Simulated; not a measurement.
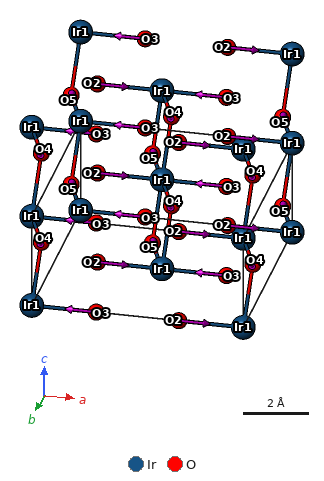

This is a relaxation of solid IrO4 (a generated structure, set up in Cmmm) (coarse preliminary run). The starting structure is drawn; purple arrows show the displacements (the part carried along by the change of the cell is left out), magnified 3 times.

A ball-and-stick model of the conventional cell (2 times the calculation's cell), repeated 1 × 1 × 2 with one cell outlined, seen from a free direction. Lengths and directions refer to the drawn axes.

Computed with DFT PBE, scalar-relativistic, plane waves, PAW.

Input
```yaml
crystal:
  lattice:
    - [3.37821507, -3.37821507, 0.0]
    - [3.37821507, 3.37821507, 0.0]
    - [0.0, 0.0, 3.10538642]
  atoms:
    - { symbol: Ir, position: [0.0, 0.0, 0.0], spin: 1.0 }
    - { symbol: O, position: [0.695, 0.305, 0.0] }
    - { symbol: O, position: [0.305, 0.695, 0.0] }
    - { symbol: O, position: [0.805, 0.805, 0.5] }
    - { symbol: O, position: [0.195, 0.195, 0.5] }
basis:
  ecutwfc: 420
kpoints:
  mp_grid: { grid: [4, 4, 6] }
hamiltonian:
  xc: pbe
scf:
  occupations: { method: gaussian, width: 0.1 }
  lower_state_search: "off"
output:
  forces: true
  stress: true
  eigenvalues: true
  populations: true
magnetization:
  spin_polarized: true
relax:
  adjacent_minimum: "off"
  f_tol: 0.04
  max_steps: 70
  cell: { stress_tol: 0.4 }
```

Launched with:
```bash
dft run input.yaml --threads 1 --pin off --max-ram 2560MiB --backend cpu --events-out ev --progress --plain --runs-dir out
```

Q: Describe the change and its energy.

A: The largest moves relative to the cell, 0.35 Å, are those of O2 and O3. O2 goes along +a. Ir stays in place. The drawn cell changes as follows: a 6.756 → 6.904 Å (+2.2 %), b 6.756 → 6.913 Å (+2.3 %), c 3.105 → 3.064 Å (−1.3 %); the volume changes by +3.1 %. Among the contacts that change: Ir1–O2 2.061 → 1.759 Å, Ir1–O4 2.036 → 1.968 Å. Among the angles between lasting bonds that change: O4–Ir1–O5 80.6° → 77.8°, O4–Ir1–O4 99.4° → 102.2°, Ir1–O4–Ir1 99.4° → 102.2°. The space group stays Cmmm (No. 65). After 6 accepted moves (8 points after the start) the energy has fallen by 424 meV per atom. Largest force component: 3.1 eV/Å at the start, 0.025 eV/Å at the end. The pressure goes from −18.21 to 0.21 GPa. The line search rejected the trial step at point 2 of the run, counted from 0. At 1 point the geometry stayed and the basis and grid were re-selected for the new cell (energy shift of 2.9 meV per atom at most each time). The program noted that the starting moments weren't kept. The run may lie on a higher electronic state than the lowest, so the end point isn't shown to be the ground-state structure.

The PBE cell relaxation behind this (5 atoms in its input) took 4.9 min of wall time on one thread of Intel Xeon at 2.5 GHz (Skylake/Cascade Lake), with a peak memory of 0.56 GiB. The host was shared with other jobs. The program was a development build.
